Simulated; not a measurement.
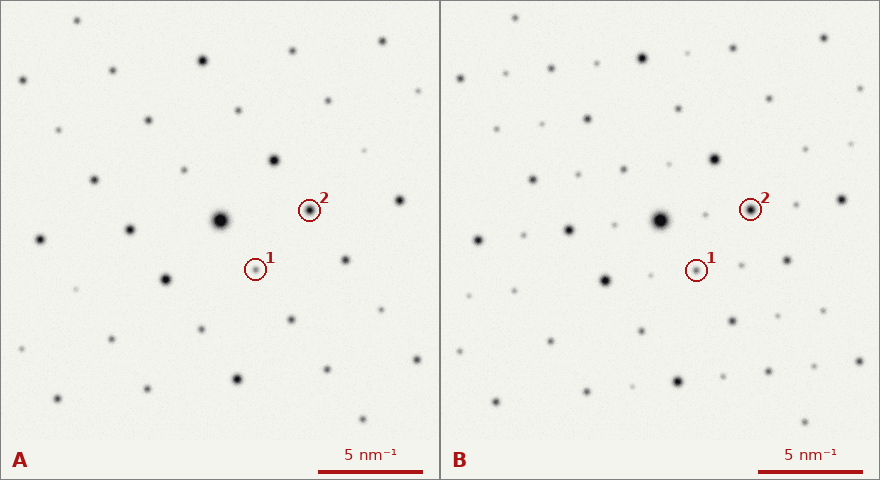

Kinematic electron diffraction patterns (200 kV, B = 0.5 Å², same scale) along [010] of the run's own cell, for the start and the end of one relaxation of AlBO3 with DFT, PAW plane waves, pbesol. k mesh 5×5×4. The start is a generated model structure, and the relaxation ends in the nearest stationary point of its symmetry, not necessarily the ground state. Spot 1 is -1 0 1 and spot 2 is 0 0 2 in both.

Start structure:

```
CELL_PARAMETERS angstrom
4.40886 -0.00325 -0.00127
-2.20724 3.82634 -0.00315
-2.20667 1.27204 4.52667
ATOMIC_POSITIONS crystal
Al 0.98750 0.02332 0.98504
Al 0.48558 0.48178 0.50297
B 0.24822 0.76658 0.71727
B 0.71609 0.24940 0.22898
O 0.91436 0.74975 0.73635
O 0.21423 0.45014 0.72108
O 0.56766 0.08905 0.72623
O 0.02984 0.25087 0.24103
O 0.72617 0.55835 0.23871
O 0.42650 0.93315 0.24866
```

**Which pattern belongs to the start structure, and which to the relaxed one?**

B is the start: its cell gives d(1) = 3.330 Å, d(2) = 2.264 Å and an angle of 60.7°. A is the relaxed structure, with d(1) = 3.375 Å (+1.4 %), d(2) = 2.289 Å (+1.1 %) and 60.6°.

**Name reflections whose intensity changes strongly on relaxation.**

0 0 3 fades out of sight.

**Summarise the relaxation behind the change.**

The volume changed by +4.0 % to 7.94 Å³ an atom; with the mean shift removed, the atoms moved by up to 0.13 Å relative to the cell; the space group went from P1 (No. 1) to R-3c (No. 167); the free energy fell by 90 meV an atom. Relaxed cell: a = 4.475 Å, b = 4.475 Å, c = 5.257 Å, α = 64.81°, β = 115.19°, γ = 120.00°.

Run time: the run behind this (10 atoms in its input) took 68 s on 2 threads of Arm Neoverse V1, with a peak memory of 0.39 GiB. Command: `dft run input.yaml --threads 2 --pin off --max-ram 2560MiB --backend cpu --events-out ev --progress --plain --runs-dir out`. The host was shared, so the time is rough. The program was a development build.
